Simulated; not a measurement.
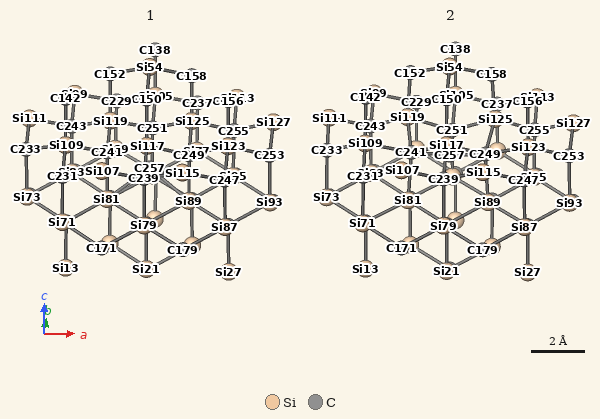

Two geometries of a defect cell of composition Si$_{128}$C$_{129}$ (cell charge +2), drawn at one scale. One is the start of a relaxation, the other its converged end. Style: ball-and-stick. Shown: the atoms within 5.0 Å of the atom that moves most (axes of the cell of the calculation (origin shifted)), from a free direction.

Theory: DFT, PBEsol, PAW, plane waves. Settings: plane-wave cutoff 420 eV; k-point mesh 1 × 1 × 1; mesh shifted by (0.25, 0.25, 0.25); no spin polarisation; atoms relaxed in a fixed cell; force threshold 0.03 eV/Å; at most 80 steps.

Question: Which of the two is the end point?

Answer: Structure 2 is the relaxed one. Over 8 geometry steps the energy falls by 6.035 eV per cell of the calculation. The largest force component goes from 2.3 to 0.021 eV/Å. The largest move is that of a C atom, 0.51 Å along +c. Largest moves by element: C 0.51 Å, Si 0.18 Å. The cell stays as it was. Near-neighbour distances that change, for instance: C–C 2.023 → 1.663 Å, C–C 2.009 → 1.670 Å, C–Si 2.009 → 2.332 Å, C–C 1.975 → 1.664 Å. New near contacts form, among them: C–C (2.01 → 1.67 Å), C–C (2.02 → 1.66 Å). Among the angles between lasting bonds that change: C–Si–C 110.3° → 92.8°, C–Si–C 109.0° → 92.7°, C–Si–C 108.3° → 92.6°.

Limits of the set-up: the cell is charged, on a uniform background, and energies carry no finite-size correction.

Timing: the PBEsol relaxation behind this (257 atoms in its input) took 19 s on one NVIDIA GB200 GPU, with 8 threads of Arm Neoverse V2. Command: `dft run in.yaml --threads 8 --pin off --max-ram 118750MiB --runs-dir r --events-out ev --progress --plain --backend cuda --devices 0, --max-vram 170GiB`. The host was shared, so the time is rough. The program was a development build.
